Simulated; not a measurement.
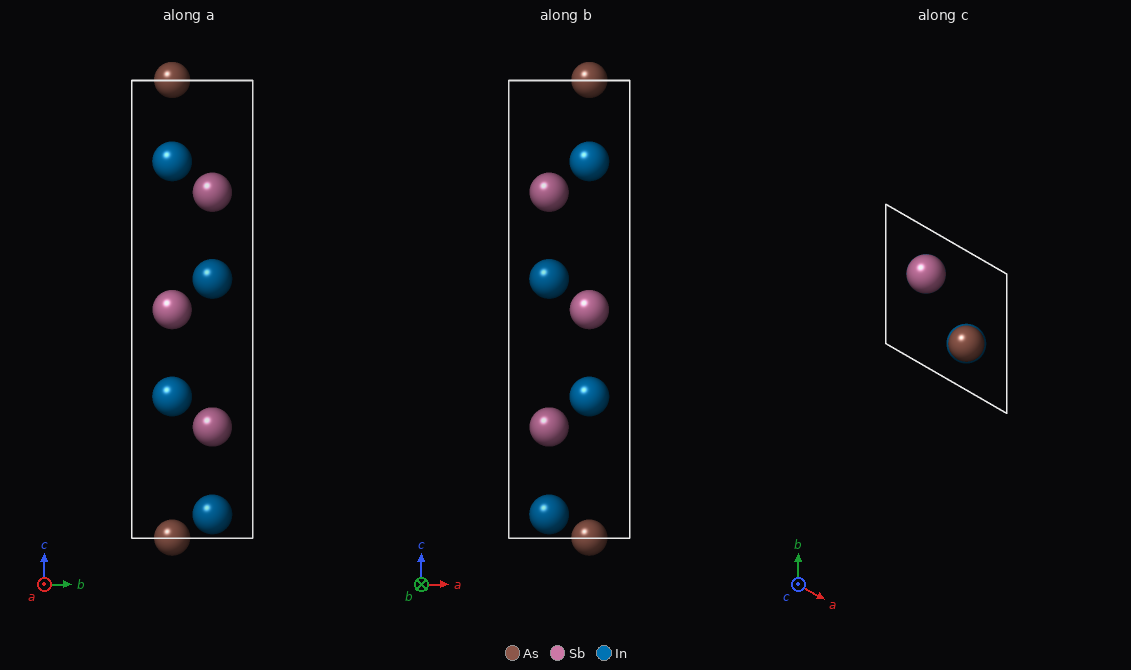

An orthographic spheres-only view of the structure, along the a axis, along the b axis and along the c axis. The edges of the conventional unit cell are marked.

Lattice parameters: a = 4.608 Å, b = 4.608 Å, c = 15.133 Å, α = 90.00°, β = 90.00°, γ = 120.00°. Put a along x and b in the xy plane.

### Put the structure into a POSCAR file, with free fractional coordinates to two decimals.

```
As Sb In
1.0
     4.608    0.000    0.000
    -2.304    3.991    0.000
     0.000    0.000   15.133
As Sb In
1 3 4
Direct
  0.6667 0.3333 0.00
  0.6667 0.3333 0.50
  0.3333 0.6667 0.76
  0.3333 0.6667 0.24
  0.6667 0.3333 0.82
  0.6667 0.3333 0.31
  0.3333 0.6667 0.57
  0.3333 0.6667 0.05
```

Origin of the cell: a structure type filled with these elements by a generator (whether the compound takes this form wasn't checked). It was relaxed with DFT, PBE, plane waves, PAW.

The PBE relaxation behind this (8 atoms in its input) needed 32 s (wall time) on 4 threads of Arm Neoverse V2, with a peak memory of 0.86 GiB. The host was shared, so the time is rough. The program was a development build.
